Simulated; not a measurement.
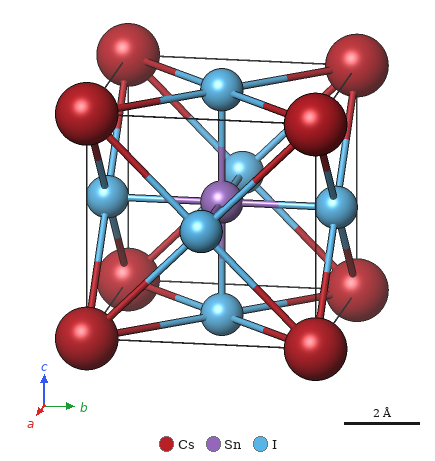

View slightly off an axis, drawn as a ball-and-stick model. Atoms at the boundary of the conventional unit cell (the box) are drawn once for each face, edge or corner they touch.

CsSnI3, cubic perovskite, space group Pm-3m (No. 221), a = 6.241 Å, b = 6.241 Å, c = 6.241 Å, α = 90.00°, β = 90.00°, γ = 90.00°. Its origin is a structure type filled with these elements by a generator (whether the compound takes this form wasn't checked). Earlier steps of the study may have refined or changed the cell and positions. The program was used for an electronic-structure calculation on it.

This one geometry was computed with an electronic-structure code (DFT, plane waves, PAW) at three levels of theory: r2SCAN, PBE and HSE06. It was relaxed beforehand with r2SCAN.

Question: How does the band gap change with the level of theory?

Answer: PBE: a gap of 0.38 eV, direct; r2SCAN: a gap of 0.50 eV, direct; HSE06: a gap of 0.85 eV, direct.

Question: Collect the results in a table.

Answer:
| level | cutoff (eV) | k-mesh of the run's cell | gap (eV) | pressure (GPa) |
| --- | --- | --- | --- | --- |
| r2SCAN | 500 | 4×4×4 | 0.50 | 0.0 |
| PBE | 420 | 4×4×4 | 0.38 | 0.5 |
| HSE06 | 420 | 2×2×2 | 0.85 | 1.4 |

Gaps are taken on the k-mesh, the band path or extra points of each run.

Wall time of the runs with 5 atoms in the input: PBE single point, 4.4 s; r2SCAN single point, 9.9 s; HSE06 single point, 49 s. They ran on 2 threads (processor not recorded). Launch command: `dft run input.yaml --threads 2 --pin off --max-ram 2211MiB --backend cpu --events-out ev --progress --plain --runs-dir out`. The times give a sense of scale, and aren't a controlled comparison. The program was a development build.
